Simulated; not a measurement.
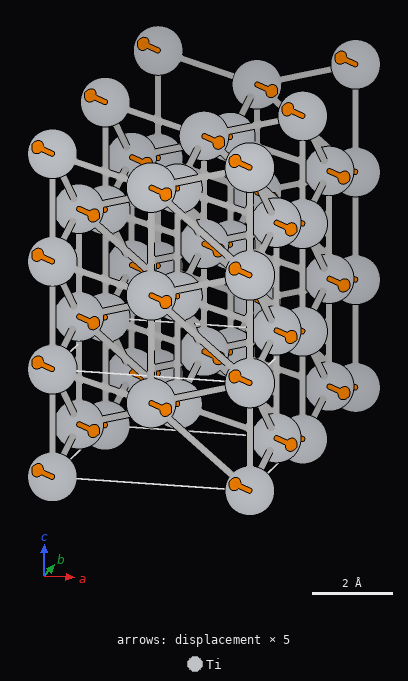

A relaxation of solid Ti (a generated structure, set up in I4_1/amd). The starting structure is drawn; orange arrows show the displacements (the part carried along by the change of the cell is left out), magnified 5 times.

A ball-and-stick model of the conventional cell (2 times the calculation's cell), repeated 1 × 2 × 3 with one cell outlined, seen slightly off an axis. Lengths and directions refer to the drawn axes.

Phase: beta-Sn type.

Theory: DFT, r2SCAN, plane waves (500 eV) with PAW, scalar-relativistic.

Input
```yaml
crystal:
  lattice:
    - [-2.5702241168, 2.5702241168, 1.4033423678]
    - [2.5702241168, -2.5702241168, 1.4033423678]
    - [2.5702241168, 2.5702241168, -1.4033423678]
  atoms:
    - { symbol: Ti, position: [0.0, 0.0, 0.0] }
    - { symbol: Ti, position: [0.75, 0.25, 0.5] }
hamiltonian:
  xc: r2scan
  pseudopotentials:
    kind: paw
    paw:
      Ti: "pseudopotentials/Ti.paw"
basis:
  ecutwfc: 500
  fft_grid_basis: typed
kpoints:
  mp_grid: { grid: [13, 13, 9], shift: [0, 0, 0] }
magnetization:
  spin_polarized: false
scf:
  occupations: { method: fermi_dirac, width: 0.1 }
relax:
  max_steps: 60
  f_tol: 0.01
  cell: {}
```

Launched with:
```bash
dft run input.yaml --threads 1 --pin off --max-ram 3584MiB --backend cpu --events-out ev --progress --plain --runs-dir out
```

Describe the change and its energy.

The energy falls by 481 meV per atom in 20 accepted moves (23 points after the start). The largest force component goes from 0.00017 to under 0.0001 eV/Å. Pressure: −6.20 GPa at the start and 0.00 GPa at the end. The SCF was repeated 3 times at an unchanged geometry on a basis and grid sized afresh for the cell, which shifted the energy by 21.6 meV per atom at most. The largest moves relative to the cell, 0.21 Å, are those of Ti1 and Ti2. Ti2 goes along [1 −1 0]. The volume changes by −6.6 %, with a = b 5.140 → 5.492 Å (+6.8 %), c 2.807 → 2.936 Å (+4.6 %), α 90.0° → 74.5°, β 90.0° → 74.5°, γ 90.0° → 55.2°. Near-neighbour distances that change, for instance: Ti1–Ti1 3.896 → 2.936 Å, Ti1–Ti2 3.322 → 2.874 Å, Ti1–Ti2 (another image) 2.664 → 2.874 Å, Ti1–Ti1 (another image) 2.807 → 2.936 Å. New near contacts form: Ti1–Ti1 (3.90 → 2.94 Å), Ti2–Ti2 (3.90 → 2.94 Å). The space group (tolerance 0.01 Å) goes from I4_1/amd (No. 141) to P6_3/mmc (No. 194).

Timing: the r2SCAN relaxation behind this (2 atoms in its input) took 15 min on one thread of Intel Xeon Platinum 8259CL (Skylake/Cascade Lake). The host was shared, and the program was a development build.
